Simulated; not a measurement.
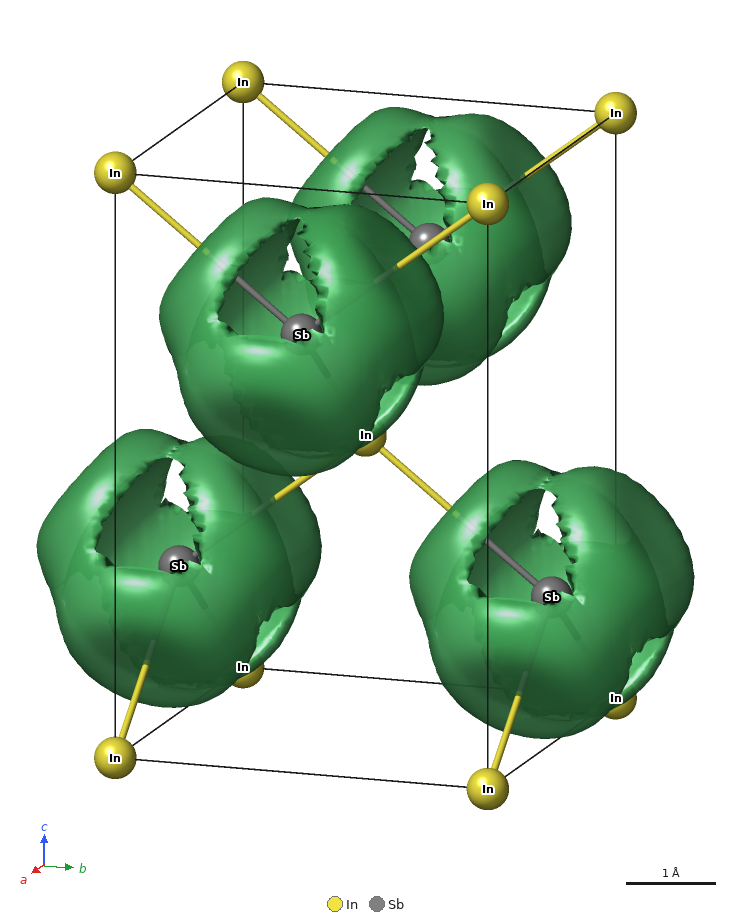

Figure. InSb. Isosurface of the ELF at 0.55 (green), seen slightly off an axis. Core shells and regions of very low density are left out. Sticks mark near contacts.

Space group I-4m2; started from the zincblende prototype, which need not be the ambient phase; changed on purpose from its base cell (epitaxial xy strain -4.0%).

All numbers below come from DFT, r2SCAN, plane waves, PAW.

Core electrons are frozen (PAW), and the valence fields are smoothed inside the atomic spheres.

Q: Where are the electrons localised?

A: The surface consists of two regions wrapped around Sb (the valence shell of each), counted in one cell of 4 atoms. Regions shared between cells count once. Profiles from the grid: In–Sb (2.80 Å): the ELF peaks at about 0.70 between the atoms.

Cost: the r2SCAN single point behind this (2 atoms in its input) took 4.1 s of wall time on 2 threads of AMD EPYC 7R13 (Zen 3), with a peak memory of 0.78 GiB. The host was shared, and the program was a development build.
